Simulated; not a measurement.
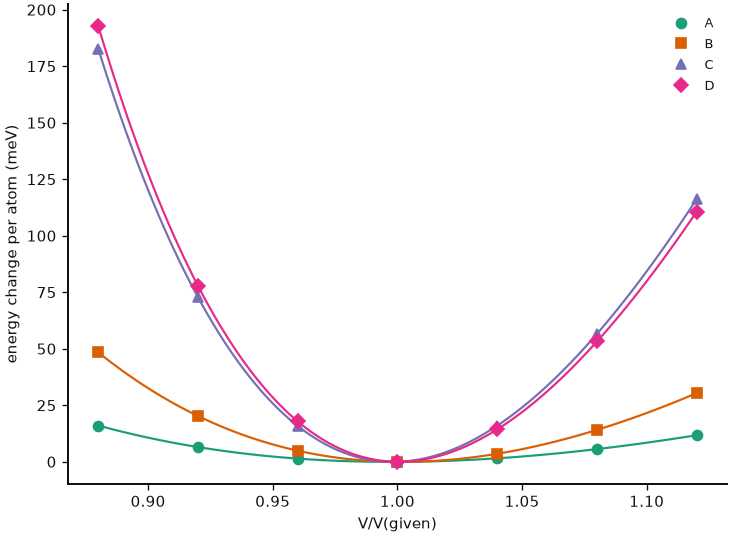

The picture above shows the energy change per atom against V/V(given), with one curve for each element, for Au, Mg, Na and Pd (all in space group P6_3/mmc (No. 194)). The labels are replaced by letters.

How it was computed, with an electronic-structure code: plane-wave DFT, scalar-relativistic PAW made under PBE with cores redone for the functional, no dispersion; the given relaxed cell is scaled uniformly, energy at zero smearing counts from the unscaled cell, pressure at the given Fermi-Dirac smearing is positive in compression. Level: LDA, no spin polarisation.

| setting | value |
| --- | --- |
| wave cutoff | 420 eV |
| smearing width | 0.1 eV |

**Which letter stands for which compound?**

A: Na; B: Mg; C: Pd; D: Au.

Run times: 28 timed runs behind this (inputs of 4 atoms) took 1.1 to 3.9 s of wall time each (median 1.9 s), on 2 threads of various AMD EPYC, Arm Neoverse and Intel Xeon processors. The hosts were shared, so the times are rough. The program was a development build.
